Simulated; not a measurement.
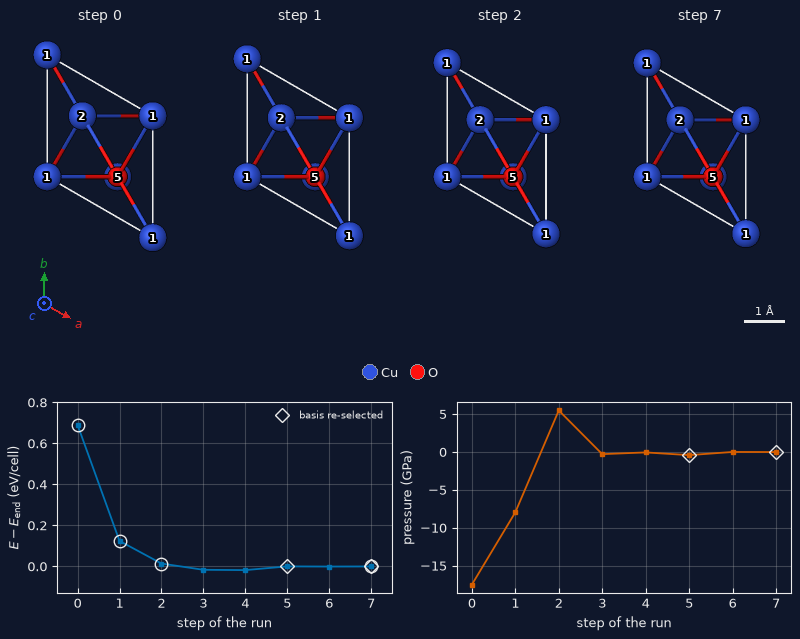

Frames of a relaxation of crystalline Cu$_{3}$O$_{2}$ (built on the tetradymite_166 type) (coarse preliminary run), marked on the history of the run. The picture is a ball-and-stick view of the conventional cell (3 times the calculation's cell), seen along the c axis. Lengths and directions refer to the drawn axes.

Case: anti-tetradymite type (R-3m, No. 166).

All numbers below come from DFT PBE, scalar-relativistic, plane waves, PAW.

Input
```yaml
crystal:
  lattice:
    - [1.5571070119, 0.8989961525, 7.2179808514]
    - [-1.5571070119, 0.8989961525, 7.2179808514]
    - [0.0, -1.7979923049, 7.2179808514]
  atoms:
    - { symbol: Cu, position: [0.0, 0.0, 0.0] }
    - { symbol: Cu, position: [0.2095, 0.2095, 0.2095] }
    - { symbol: Cu, position: [0.7905, 0.7905, 0.7905] }
    - { symbol: O, position: [0.4, 0.4, 0.4] }
    - { symbol: O, position: [0.6, 0.6, 0.6] }
basis:
  ecutwfc: 420
kpoints:
  mp_grid: { grid: [6, 6, 6] }
hamiltonian:
  xc: pbe
scf:
  occupations: { method: gaussian, width: 0.1 }
  lower_state_search: "off"
output:
  forces: true
  stress: true
  eigenvalues: true
relax:
  adjacent_minimum: "off"
  f_tol: 0.04
  max_steps: 70
  cell: { stress_tol: 0.4 }
```

Run as
```bash
dft run input.yaml --threads 1 --pin off --max-ram 2560MiB --backend cpu --events-out ev --progress --plain --runs-dir out
```

> What happens along the run?

After 5 accepted moves (7 points after the start) the energy has fallen by 0.690 eV per cell of the calculation. Largest force component: 0.58 eV/Å at the start, 0.0012 eV/Å at the end. The pressure goes from −17.48 to 0.00 GPa. At 2 points the geometry stayed and the basis and grid were re-selected for the new cell (energy shift of 18.1 meV per cell of the calculation at most each time). The largest moves relative to the cell, 0.14 Å, are those of O4 and O5. O4 goes along −c. By element the largest moves are O 0.14 Å, Cu 0.03 Å. Cell: a = b 3.114 → 2.910 Å (−6.5 %), c 21.654 → 20.915 Å (−3.4 %). Volume −15.6 %. Some distances before and after: Cu1–O4 2.306 → 2.095 Å, Cu2–Cu3 2.583 → 2.502 Å, Cu2–O5 2.183 → 2.129 Å. Among the angles between lasting bonds that change: Cu3–O4–Cu3 91.0° → 86.2°, O4–Cu3–O4 91.0° → 86.2°, Cu1–O4–Cu3 175.8° → 178.8°. The space group stays R-3m (No. 166). Energy changes below include the shifts from bases selected anew. From step 0 to 1: O atoms move most (0.05 Å), volume −9.9 %, energy −0.566 eV per cell of the calculation. From step 1 to 2: O atoms move most (0.08 Å), volume −8.7 %, energy −0.110 eV per cell of the calculation. From step 2 to 7: Cu and O atoms move most (0.02 Å), volume +2.5 %, energy −14.2 meV per cell of the calculation.

```tsv
step	E − E(0), meV/atom	largest force component, eV/Å	pressure, GPa	volume, Å³/atom	note
0	0.00	0.5827	-17.48	12.125	
1	-113.19	0.3525	-7.94	10.929	
2	-135.23	0.3092	5.49	9.981	
3	-141.33	0.0755	-0.27	10.271	
4	-141.64	0.0161	-0.05	10.255	
5	-138.03	0.0167	-0.40	10.255	same geometry, new basis
6	-138.17	0.0012	0.01	10.228	
7	-138.07	0.0012	0.00	10.228	same geometry, new basis
```

Timing: the PBE cell relaxation behind this (5 atoms in its input) needed 70 s of wall time on one thread (processor not recorded). The program was a development build.
